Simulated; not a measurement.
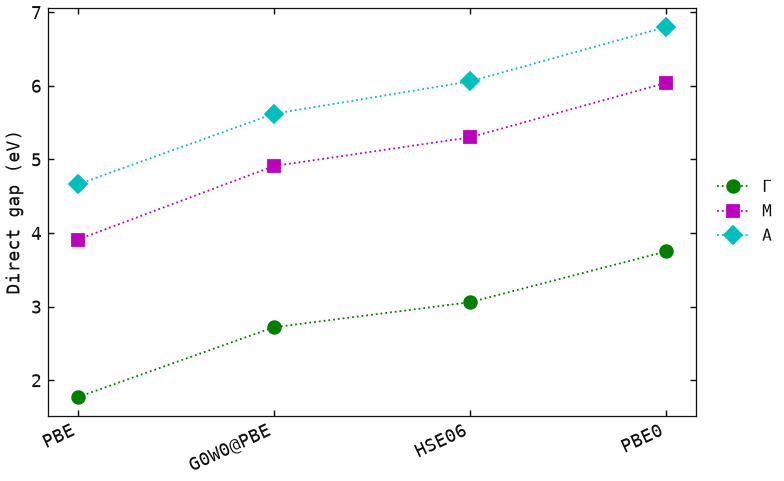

Direct gap at each named k point, by several methods on one cell of NiAs-type GaN, space group P6_3/mmc (No. 194), 4 atoms in the cell, relaxed with r2SCAN; a = 2.967 Å, c = 5.033 Å (hexagonal axes). All runs are without spin-orbit coupling and carry no moments. The cell is at 8 GPa in PBE. The smallest gap is indirect or lies off these points.

| method | program | Γ (eV) | M (eV) | A (eV) |
| --- | --- | --- | --- | --- |
| PBE | unnamed code | 1.77 | 3.91 | 4.66 |
| G0W0@PBE | unnamed code | 2.72 | 4.91 | 5.62 |
| HSE06 | unnamed code | 3.06 | 5.30 | 6.06 |
| PBE0 | unnamed code | 3.75 | 6.04 | 6.80 |

**Estimate the G0W0@HSE06 values. It was run as: HSE06, built-in PAW set, 6×6×4 k mesh, 420 eV cutoff, fixed occupations, G0W0 with empty bands 144, screening cutoff 140 eV and frequency treatment contour deformation.**

It starts from HSE06, whose row gives 3.06 eV at Γ. G0W0@HSE06 gives 3.30 eV at Γ, 5.51 eV at M and 6.24 eV at A, which is +0.24 eV from HSE06 at Γ.

**Does G0W0@HSE06 open these direct gaps by one amount over HSE06?**

The shifts are +0.24 eV at Γ, +0.21 eV at M and +0.18 eV at A, and at points that aren't plotted +0.17 eV (L), +0.19 eV (K) and +0.21 eV (H): over the named points that both runs hold, a spread of 0.06 eV on a mean of 0.20 eV, so one shift describes them only roughly.

**How do the methods rank at Γ?**

From low to high: PBE 1.77, G0W0@PBE 2.72, HSE06 3.06, G0W0@HSE06 3.30, PBE0 3.75 eV.

Settings. PBE: built-in PAW set, 12×12×6 k mesh, 420 eV cutoff, Fermi-Dirac smearing of 0.02 eV. G0W0@PBE: PBE, built-in PAW set, 6×6×4 k mesh, 420 eV cutoff, fixed occupations, G0W0 with empty bands 114, screening cutoff 120 eV and frequency treatment contour deformation. HSE06: built-in PAW set, 6×6×4 k mesh, 420 eV cutoff, fixed occupations. PBE0: built-in PAW set, 6×6×4 k mesh, 420 eV cutoff, fixed occupations.

These are five of the 11 methods that were run on this cell. The usual form of GaN is wurtzite. HSE06, G0W0@HSE06 and PBE0: the PAW data sets were made with another functional. G0W0@PBE and G0W0@HSE06: the filled d shell of Ga makes GW gaps converge slowly, so they lie under their value at the basis limit. G0W0@PBE and G0W0@HSE06: the k mesh is thin for GW. HSE06 and PBE0: the k mesh is thin for exact exchange. LDA, GGA and most meta-GGA functionals understate gaps. Over all k points computed the smallest gap is 1.33 eV in PBE, 2.11 eV in G0W0@PBE, 2.67 eV in HSE06, 2.73 eV in G0W0@HSE06 and 3.37 eV in PBE0. The GW runs differ in bands or cutoffs. The GW values are at finite bands, cutoffs and mesh, short of the basis limit.

Time and hardware: 5 timed runs behind this (inputs of 4 atoms) took 1.2 to 81 s of wall time each (median 24 s), on 2 threads of Intel Xeon 6975P-C (Granite Rapids), where recorded. Of these: PBE band structure, 1.2 s; PBE0 single point, 24 s; HSE06 single point, 28 s. Launch command of the longest: `dft run input.yaml --threads 2 --pin off --max-ram 3686MiB --backend cpu --events-out ev --progress --plain --runs-dir out`. The times give a sense of scale, and aren't a controlled comparison. Some hosts were shared, so the times are rough. The program was a development build.
